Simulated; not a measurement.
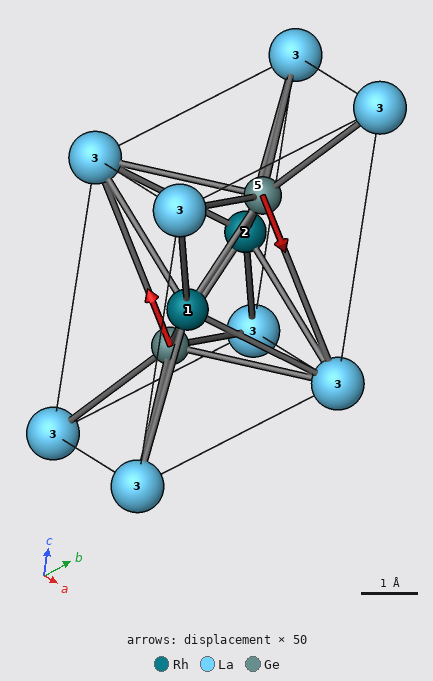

A relaxation of a crystal of LaGe$_{2}$Rh$_{2}$ (a generated structure, set up in I4/mmm). The starting structure is drawn; red arrows show the displacements (the part carried along by the change of the cell is left out), magnified 50 times.

Style: ball-and-stick. Shown: the cell of the calculation, slightly off an axis.

Computed with DFT, PAW plane waves, PBE.

Input
```yaml
crystal:
  lattice:
    - [0.0, 4.212202, 0.0]
    - [4.212202, 0.0, 0.0]
    - [2.106101, 2.106101, -5.261423]
  atoms:
    - { symbol: Rh, position: [0.75, 0.25, 0.5] }
    - { symbol: Rh, position: [0.25, 0.75, 0.5] }
    - { symbol: La, position: [0.0, 0.0, 0.0] }
    - { symbol: Ge, position: [0.375, 0.375, 0.25] }
    - { symbol: Ge, position: [0.625, 0.625, 0.75] }
  symmetry: { tolerance: 0.0003 }
kpoints:
  mp_grid: { grid: [5, 5, 5], shift: [0, 0, 0] }
magnetization:
  spin_polarized: false
scf:
  occupations: { method: fermi_dirac }
hamiltonian:
  pseudopotentials: { kind: paw }
  xc: pbe
basis:
  ecutwfc: "550 eV"
output:
  forces: true
  stress: true
  eigenvalues: true
relax:
  max_steps: 40
  cell: {}
```

Run as
```bash
dft run input.yaml --threads 1 --pin off --max-ram 2560MiB --backend cpu --events-out ev --progress --plain --runs-dir out
```

### Atoms of which element are displaced furthest, and by how much?

Germanium: up to 0.024 Å, against 0.000 Å for rhodium.

### What happened in the run?

The largest moves relative to the cell, 0.024 Å, are those of Ge4 and Ge5. Ge5 goes along [1 1 −2]. Rh and La stay in place. The drawn cell changes as follows: a = b 4.212 → 4.215 Å (+0.1 %), c 6.046 → 6.113 Å (+1.1 %), α 69.6° → 69.8°, β 69.6° → 69.8°; the volume changes by +1.6 %. Some distances before and after: Ge4–Ge5 2.631 → 2.717 Å, La3–Ge4 3.946 → 3.978 Å, Rh1–La3 3.370 → 3.400 Å, La3–Ge4 (another image) 3.256 → 3.276 Å. The space group stays I4/mmm (No. 139). After 4 accepted moves (5 points after the start) the energy has fallen by 2.8 meV per atom. The largest force component goes from 0.2 to 0.00096 eV/Å. Pressure: 1.44 GPa at the start and 0.02 GPa at the end. The SCF was repeated once at an unchanged geometry on a basis and grid sized afresh for the cell, which shifted the energy by less than 0.05 meV per atom at most.

Run time: the run behind this (5 atoms in its input) took 37 s (wall time) on one thread of Intel Xeon 6975P-C (Granite Rapids). The host was shared, so the time is rough. The program was a development build.
